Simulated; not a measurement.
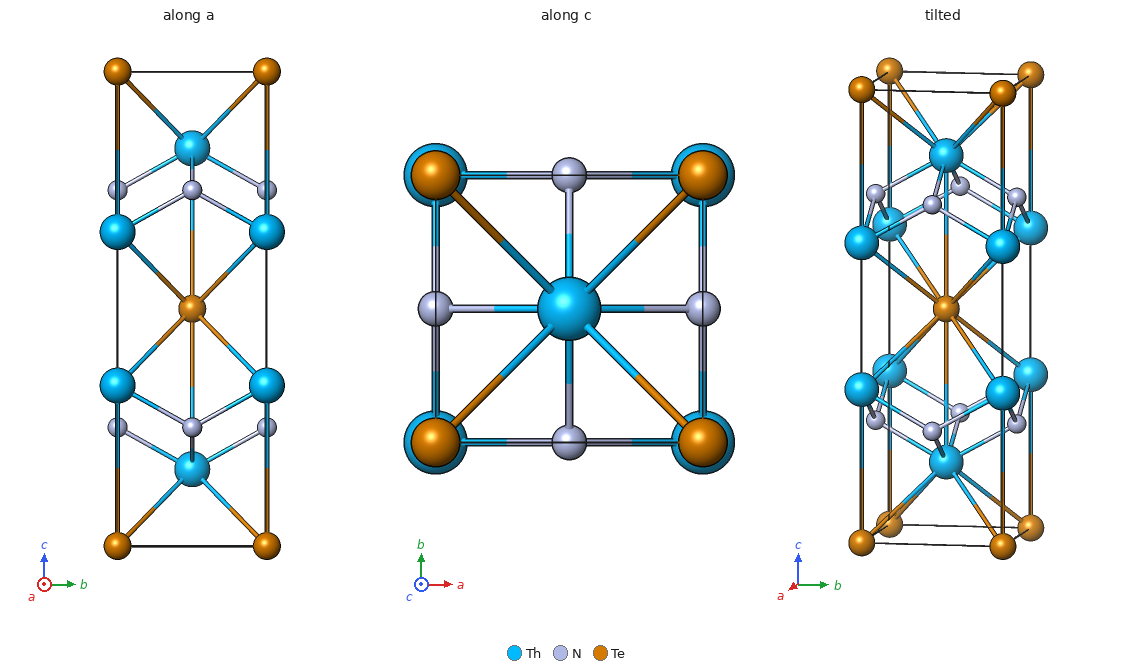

We look at a ball-and-stick model of the crystal along the a axis, along the c axis and slightly off an axis. Lines trace the edges of the conventional unit cell.

Lattice: a = 4.061 Å, b = 4.061 Å, c = 12.905 Å, α = 90.00°, β = 90.00°, γ = 90.00°.

The bonds drawn are N–Th up to 2.93 Å, Te–Th up to 4.47 Å (cut-off distances).

Question: Find the formula by counting the atoms in the cell.

Answer: Th$_{2}$TeN$_{2}$. The cell holds 4 Th, 2 Te, 4 N, counting shared atoms by their share.

Question: State the lattice type.

Answer: Body-centred tetragonal.

Question: Space group?

Answer: I4/mmm (No. 139), with Th on 4e, N on 4d and Te on 2a.

Question: Which prototype does it follow?

Answer: ThCr₂Si₂ type.

Question: How do the bonded atoms link up through the crystal?

Answer: The bonds build a three-dimensional framework.

The structure was taken from a structure type known for this compound. Earlier steps of the study may have refined or changed the cell and positions. It was run through an electronic-structure code as a DFT input.

Run time: the PBEsol single point behind this (10 atoms in its input) took 4.4 s of wall time on 8 threads of Intel Xeon Platinum 8259CL (Skylake/Cascade Lake), with a peak memory of 1.1 GiB. The host was shared with other jobs. The program was a development build.
